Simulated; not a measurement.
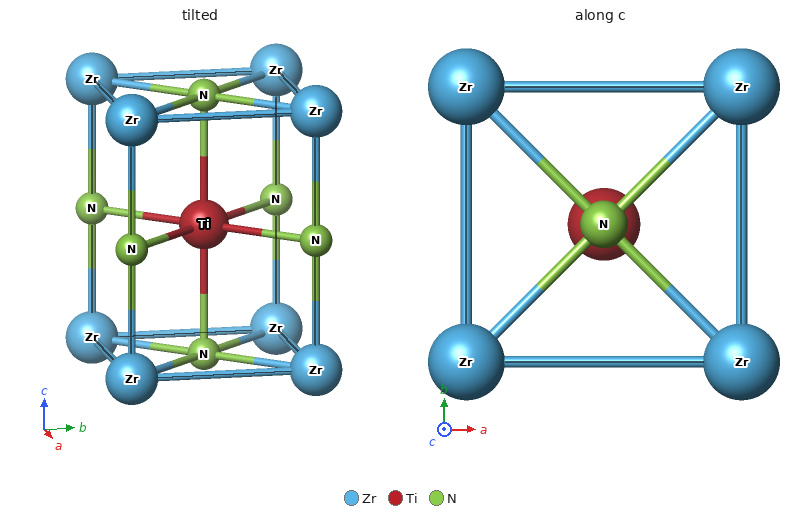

We look at a ball-and-stick model of the crystal slightly off an axis and along the c axis. The edges of the conventional unit cell are marked. Cell: a = 3.15 Å, b = 3.15 Å, c = 4.44 Å, α = 90.00°, β = 90.00°, γ = 90.00°.

The model was built from a structure type filled with these elements by a generator (whether the compound takes this form wasn't checked). Earlier steps of the study, as a rule a relaxation of our own, may have changed the cell and positions, so they can lie some per cent off the listed ones. The program was used for an electronic-structure calculation on it.

### State composition, symmetry and coordination.

The material is ZrTiN2. It belongs to space group P4/mmm (No. 123) and has a primitive tetragonal lattice. Cell content 1 Zr, 1 Ti, 2 N; Z = 1. The coordination shell of Ti holds six N in an octahedral arrangement at about 2.2 Å. N takes two kinds of site: 1b with four Ti and two Zr in an octahedral arrangement (about 2.2 Å to Ti, 2.2 Å to Zr); 1c with four Zr and two Ti in an octahedral arrangement (about 2.2 Å to Zr, 2.2 Å to Ti). Some metal-metal contacts may not be counted. The bonds build a three-dimensional framework.

The calculation used DFT PBE, scalar-relativistic, plane waves, PAW, with a cutoff energy of 420 eV, k-point mesh 14×14×10, Gaussian smearing of 0.1 eV, no spin polarisation.

### Classify it as metallic or gapped, with the value.

No gap: in this calculation bands cross the Fermi level.

### List the Bader charges.

Zr +1.99 e; Ti +1.67 e; N -1.83 e.

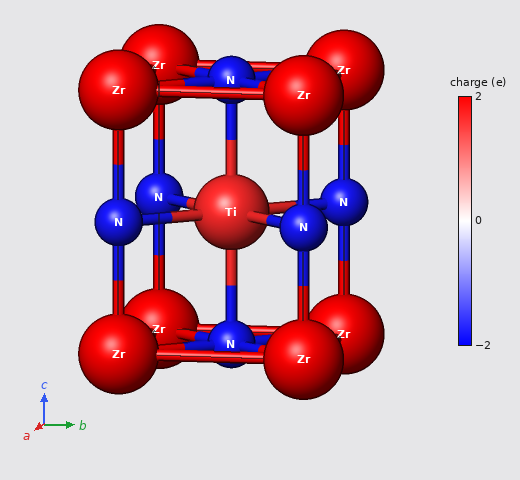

The atoms coloured by those charges. The run's cell of 4 atoms is drawn.

### Is this an equilibrium geometry for the method given?

Yes. All forces vanish to within 0.01 eV/Å. The pressure is 0.0 GPa, close to zero.

Time and hardware: the PBE single point behind this (4 atoms in its input) took 28 s on one thread of AMD EPYC 9R45 (Zen 5), with a peak memory of 0.59 GiB. Launch command: `dft run input.yaml --threads 1 --pin off --max-ram 2560MiB --backend cpu --events-out ev --progress --plain --runs-dir out`. The host was shared, and the program was a development build.
